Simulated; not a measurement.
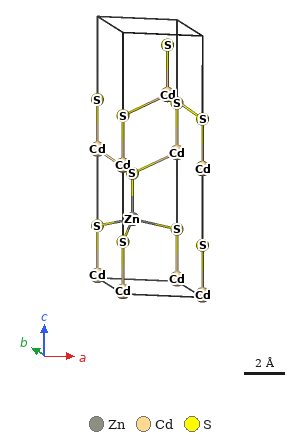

Lattice vibrations of crystalline ZnCd3S4 (a generated structure), space group P3m1 (No. 156), at the zone centre. Style: ball-and-stick. Shown: the cell of the calculation, slightly off an axis.

The calculation used DFT PBE, scalar-relativistic, plane waves, PAW. Settings: plane-wave cutoff 420 eV; k-point mesh 12 × 12 × 2; occupations fixed; no spin polarisation.

Frequencies are those without the non-analytic (LO–TO) term.

### Which optical modes does it have, at what frequencies, and is it stable there?

The calculation's cell holds 8 atoms, so there are 21 optical modes, in 14 levels. The optical modes span 7E + 7A₁. No level is unstable.

```json
{"level": "1", "symmetry": "E", "frequency (cm⁻¹)": "36", "activity": "infrared- and Raman-active"}
{"level": "2", "symmetry": "E", "frequency (cm⁻¹)": "37", "activity": "infrared- and Raman-active"}
{"level": "3", "symmetry": "E", "frequency (cm⁻¹)": "53", "activity": "infrared- and Raman-active"}
{"level": "4", "symmetry": "A₁", "frequency (cm⁻¹)": "100", "activity": "infrared- and Raman-active"}
{"level": "5", "symmetry": "A₁", "frequency (cm⁻¹)": "108", "activity": "infrared- and Raman-active"}
{"level": "6", "symmetry": "A₁", "frequency (cm⁻¹)": "148", "activity": "infrared- and Raman-active"}
{"level": "7", "symmetry": "E", "frequency (cm⁻¹)": "200", "activity": "infrared- and Raman-active"}
{"level": "8", "symmetry": "E", "frequency (cm⁻¹)": "230", "activity": "infrared- and Raman-active"}
{"level": "9", "symmetry": "A₁", "frequency (cm⁻¹)": "231", "activity": "infrared- and Raman-active"}
{"level": "10", "symmetry": "E", "frequency (cm⁻¹)": "236", "activity": "infrared- and Raman-active"}
{"level": "11", "symmetry": "E", "frequency (cm⁻¹)": "243", "activity": "infrared- and Raman-active"}
{"level": "12", "symmetry": "A₁", "frequency (cm⁻¹)": "287", "activity": "infrared- and Raman-active"}
{"level": "13", "symmetry": "A₁", "frequency (cm⁻¹)": "290", "activity": "infrared- and Raman-active"}
{"level": "14", "symmetry": "A₁", "frequency (cm⁻¹)": "308", "activity": "infrared- and Raman-active"}
```

The modes drawn as arrows (one member of each degenerate set), 6 of the levels:

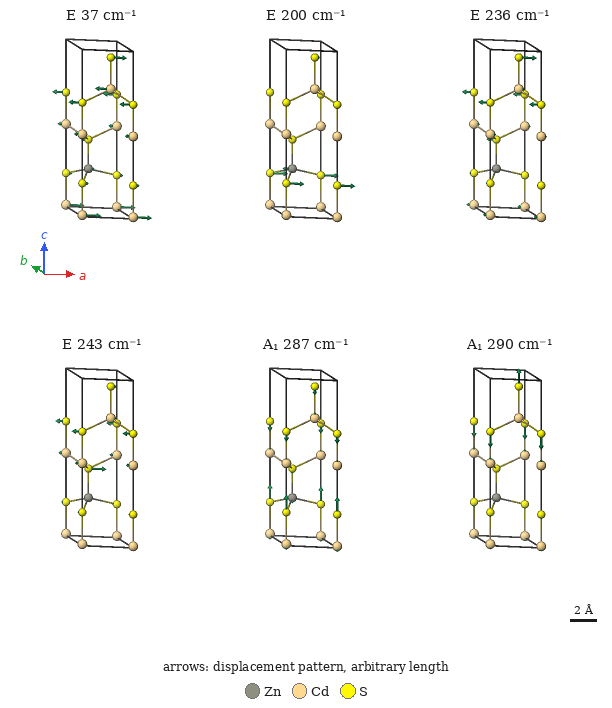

Time and hardware: a run of the PBE phonon calculation behind this took 27 min (wall time) on 4 threads of Arm Neoverse V2, with a peak memory of 3.7 GiB. Launch command: `dft run input.yaml --threads 4 --pin off --max-ram 8192MiB --backend cpu --events-out ev --progress --plain --runs-dir out`. The host was shared with other jobs. The program was a development build.
